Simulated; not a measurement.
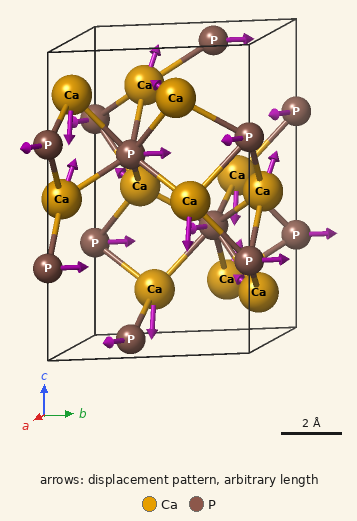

One vibrational mode of crystalline Ca$_{3}$P$_{2}$ (a generated structure) at the zone centre. The purple arrows are the displacements of the atoms (eigenvector over the root of the mass), of arbitrary overall length and sign. The picture is a ball-and-stick view of the conventional cell (3 times the calculation's cell), seen slightly off an axis. Lengths and directions refer to the drawn axes.

Computed with DFT PBE, scalar-relativistic, plane waves, PAW. (plane-wave cutoff 420 eV; k-point mesh 6 × 6 × 6; occupations fixed; no spin polarisation)

Frequencies are those without the non-analytic (LO–TO) term.

> Describe the mode and give its frequency.

This is the E mode (doubly degenerate; one member of the set is drawn) at 170 cm⁻¹, optical level 4 of 8, counted from below, infrared- and Raman-active by symmetry. It mainly bends the Ca–P bonds; the kinetic energy is shared as Ca 62 %, P 38 %. Its infrared intensity is 0.59 (D/Å)²/amu for the set.

Timing: the PBE phonon run behind this took 5.6 min of wall time on one thread of Arm Neoverse V2, with a peak memory of 1.9 GiB. Command: `dft run input.yaml --threads 1 --pin off --max-ram 2560MiB --backend cpu --events-out ev --progress --plain --runs-dir out`. The host was shared with other jobs. The program was a development build.
